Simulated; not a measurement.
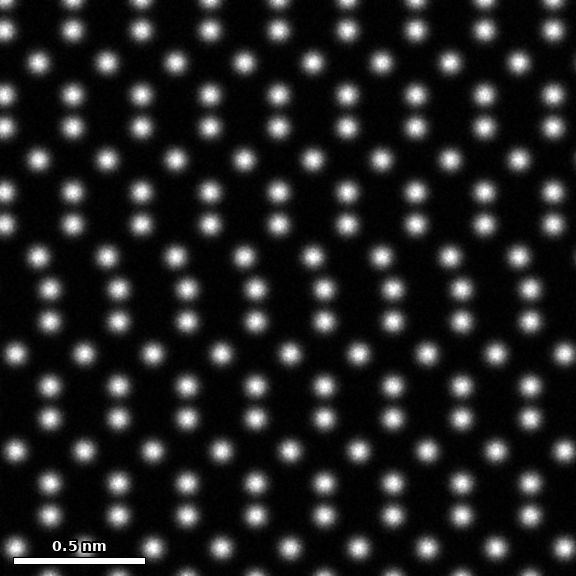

Dark-field STEM-like image of Rh (P6/mmm, No. 191) along [100]. Simulation: incoherent imaging, intensity Z^1.7 per atom, probe width 0.60 Å, thin sample. Shot noise was added.

One planar defect was built into the perfect crystal by geometry alone, without relaxation. Host structure: the geometry relaxed with DFT PBEsol, scalar-relativistic, plane waves, PAW; the starting structure was generated, so it need not be a known form of this composition.

Question: Find the planar defect and say what kind it is.

Answer: A planar fault (a stacking fault) runs horizontally about 10 Å below the top edge. The part above it is shifted along the boundary by 1/3 of the 2.62 Å repeat of the rows (0.9 Å to the right, the same as 1.7 Å to the left); both parts keep the same orientation.

The PBEsol cell relaxation behind this (3 atoms in its input) took 37 s (wall time) on one thread (processor not recorded). The program was a development build.
